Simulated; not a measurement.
Here is a crystal structure:

```cif
data_structure
_symmetry_space_group_name_H-M 'P 1'
_symmetry_Int_Tables_number 1
_cell_length_a 6.7697
_cell_length_b 4.0399
_cell_length_c 16.4851
_cell_angle_alpha 83.362
_cell_angle_beta 79.109
_cell_angle_gamma 91.616
_cell_volume 439.18
loop_
_atom_site_label
_atom_site_type_symbol
_atom_site_fract_x
_atom_site_fract_y
_atom_site_fract_z
_atom_site_occupancy
Ni1 Ni 0.35714 0.02766 0.92275 1
Ni2 Ni 0.87039 0.54419 0.90976 1
Ni3 Ni 0.11585 0.82627 0.41878 1
Ni4 Ni 0.60025 0.34149 0.41409 1
Ni5 Ni 0.31038 0.96392 0.08766 1
Te1 Te 0.81136 0.48888 0.08818 1
Ni6 Ni 0.02905 0.74790 0.58184 1
Ni7 Ni 0.51432 0.22508 0.59234 1
Sb1 Sb 0.00000 0.00000 0.00000 1
Sb2 Sb 0.46563 0.54382 0.99844 1
Sb3 Sb 0.38775 0.77890 0.50764 1
Sb4 Sb 0.92202 0.23447 0.49103 1
Te2 Te 0.32999 0.31679 0.34304 1
Ni8 Ni 0.78762 0.85925 0.33003 1
Te3 Te 0.20745 0.57016 0.83300 1
Te4 Te 0.75866 0.08510 0.83337 1
Te5 Te 0.14568 0.18157 0.65919 1
Te6 Te 0.63925 0.64943 0.66139 1
Te7 Te 0.06048 0.49523 0.17307 1
Te8 Te 0.57683 0.93058 0.15983 1
```

### Say what kind of structure these coordinates give.

The stoichiometry is Ni2SbTe2. No symmetry beyond translations is left (P1). The cell has 20 atoms, namely 8 Ni, 4 Sb, 8 Te.

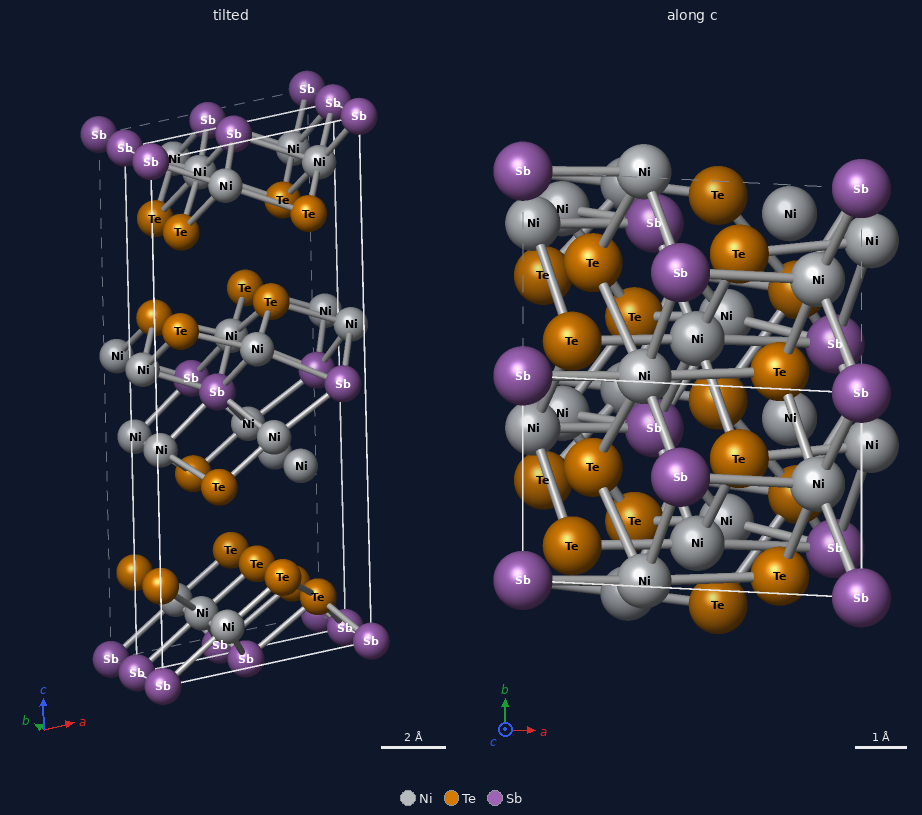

We look at a ball-and-stick model of the crystal slightly off an axis and along the c axis. 1×2×1 cells are drawn; the solid outline is the simulation cell. Colours: nickel light grey, antimony purple, tellurium orange.

The geometry is that of a known structure type with a point defect put in, with the atoms shaken, without relaxation. An electronic-structure calculation with the program was run on it.

At this level of theory the cell isn't at rest (compressed, at 6 GPa and force components up to 4.9 eV/Å), so its distances can differ from those at equilibrium, the more so the softer the solid.

Time and hardware: the run behind this (20 atoms in its input) took 2.6 min of wall time on 4 threads (processor not recorded). The program was a development build.
